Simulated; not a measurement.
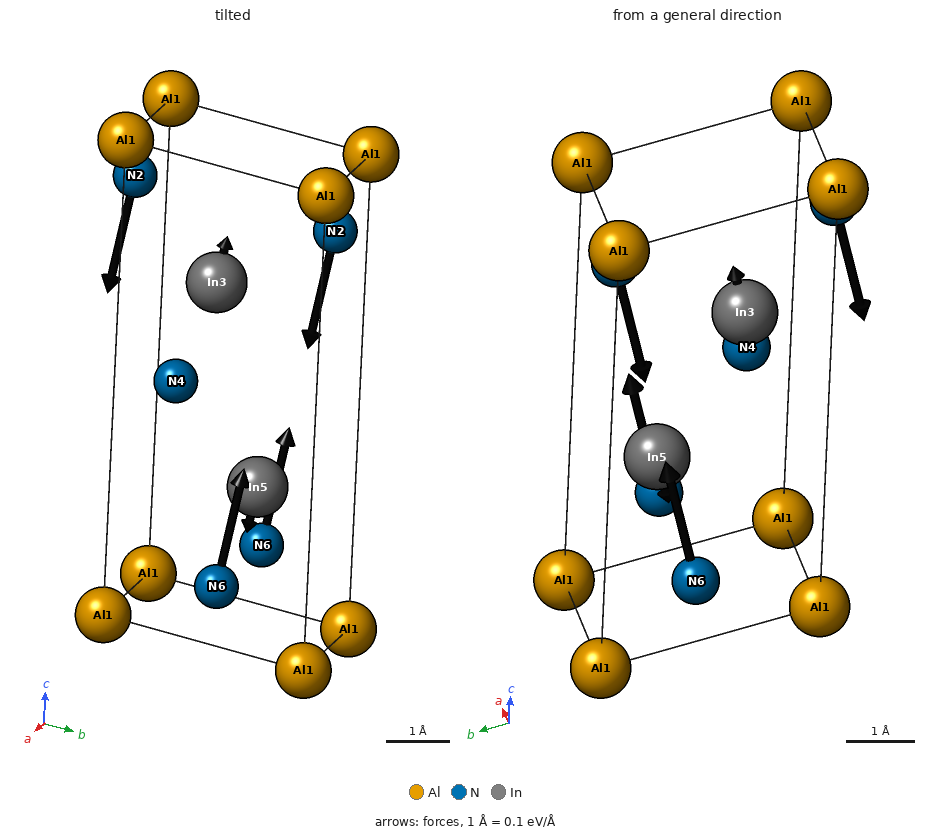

Shown here is a spheres-only view of the crystal, taken slightly off an axis and from a general direction. One cell (the run's own, in a reduced setting) is framed, with atoms on its boundary repeated. The arrows are the computed forces on the atoms.

System: AlIn$_{2}$N$_{3}$. Setup: DFT, PBE0, plane waves, PAW; a kinetic-energy cutoff of 420 eV, k-points about 0.44 Å⁻¹ apart, no spin polarisation.

> Are the atoms in equilibrium?

No. The atoms still feel forces of up to about 0.17 eV/Å, above a usual threshold of 0.01 to 0.03 eV/Å.

> Which atom is furthest from force balance?

N2 and N6, about 0.17 eV/Å.

The structure comes from a structure type filled with these elements by a generator (whether the compound takes this form wasn't checked). Earlier steps of the study, as a rule a relaxation of our own, may have changed the cell and positions, so they can lie some per cent off the listed ones. It went into a calculation with the program.

Run time: the PBE0 single point behind this (6 atoms in its input) needed 4.1 min of wall time on 4 threads of Arm Neoverse V1, with a peak memory of 3.9 GiB. The host was shared, and the program was a development build.
